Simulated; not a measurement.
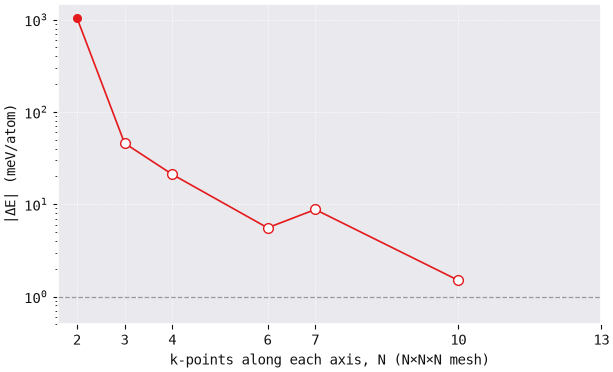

Convergence test: the k-point mesh is varied and all else is held.
System: Sb (R-3m, 2 atoms in the cell).
Method: DFT, LDA (PW92), plane waves (420 eV) with PAW, scalar-relativistic; Fermi–Dirac smearing of 0.1 eV.
ΔE is the free energy less its value at the densest setting, 13×13×13.
Dashed lines or grey bands mark the tolerance: 1 meV/atom.
On logarithmic panels, open markers lie below the reference value and filled ones above.

**What is enough for the free energy to 1 meV/atom?**

The free energy at the last setting but one, 10×10×10, is still more than 1 meV/atom from the densest setting's value, so the scan doesn't show it converged. It is off by 1100 meV/atom at 2×2×2, 5.6 meV/atom at 6×6×6 and 1.5 meV/atom at 10×10×10.

Time and hardware: 7 timed runs behind this (inputs of 2 atoms) took 0.7 to 9.5 s of wall time each (median 1.5 s), on 2 threads of Intel Xeon Platinum 8259CL (Skylake/Cascade Lake). The hosts were shared with other jobs. The program was a development build.
